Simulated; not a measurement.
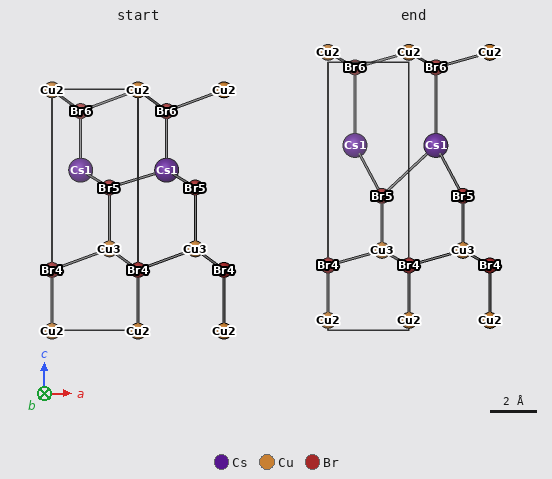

The structure of a crystal of CsCu2Br3 (built on the MnCd2Te3-156 type type) before (left) and after (right) a relaxation, at one scale.

Style: ball-and-stick. Shown: the cell of the calculation, repeated 2 × 1 × 1 with one cell outlined, along the b axis.

Theory: DFT, PBEsol, plane waves, PAW.

Input
```yaml
crystal:
  lattice:
    - [4.38369554, 0.0, 0.0]
    - [-2.19184777, 3.7963917, 0.0]
    - [0.0, 0.0, 10.6534002]
  atoms:
    - { symbol: Cs, position: [0.33333333, 0.66666667, 0.66410858] }
    - { symbol: Cu, position: [0.0, 0.0, 0.99686164] }
    - { symbol: Cu, position: [0.66666667, 0.33333333, 0.33764196] }
    - { symbol: Br, position: [0.0, 0.0, 0.25037032] }
    - { symbol: Br, position: [0.66666667, 0.33333333, 0.59208768] }
    - { symbol: Br, position: [0.33333333, 0.66666667, 0.90892982] }
kpoints:
  mp_grid: { grid: [6, 6, 2] }
hamiltonian:
  xc: pbesol
scf:
  occupations: { method: fermi_dirac, width: 0.03 }
relax:
  f_tol: 0.01
  cell: {}
  max_steps: 120
output:
  write_density: true
  write_potential: true
  elf: true
  volumetric_format: npy
```

Launched with:
```bash
dft run input.yaml --threads 2 --pin off --max-ram 2211MiB --backend cpu --events-out ev --progress --plain --runs-dir out
```

Q: Summarise the run.

A: The largest move relative to the cell is that of Br5, 1.07 Å along −c. Largest moves by element: Br 1.07 Å, Cu 0.48 Å, Cs 0.31 Å. The drawn cell changes as follows: a = b 4.384 → 4.124 Å (−5.9 %), c 10.653 → 11.835 Å (+11.1 %); the volume changes by −1.7 %. Near-neighbour distances that change, for instance: Cs1–Br6 2.608 → 3.443 Å, Cs1–Br5 2.645 → 3.260 Å, Cu3–Br5 2.711 → 2.407 Å, Cu2–Br4 2.701 → 2.424 Å. Among the angles between lasting bonds that change: Cs1–Br5–Cs1 111.9° → 78.5°, Br5–Cs1–Br5 111.9° → 78.5°, Br5–Cs1–Br6 106.9° → 133.1°. The space group stays P3m1 (No. 156). After 11 accepted moves (13 points after the start) the energy has fallen by 861 meV per atom. Largest force component: 5.7 eV/Å at the start, 0.0029 eV/Å at the end. The pressure goes from 9.05 to −0.01 GPa. The SCF was repeated twice at an unchanged geometry on a basis and grid sized afresh for the cell, which shifted the energy by 0.2 meV per atom at most.

Cost: the PBEsol relaxation behind this (6 atoms in its input) took 94 s of wall time on 2 threads of Arm Neoverse V1, with a peak memory of 0.46 GiB. The host was shared with other jobs. The program was a development build.
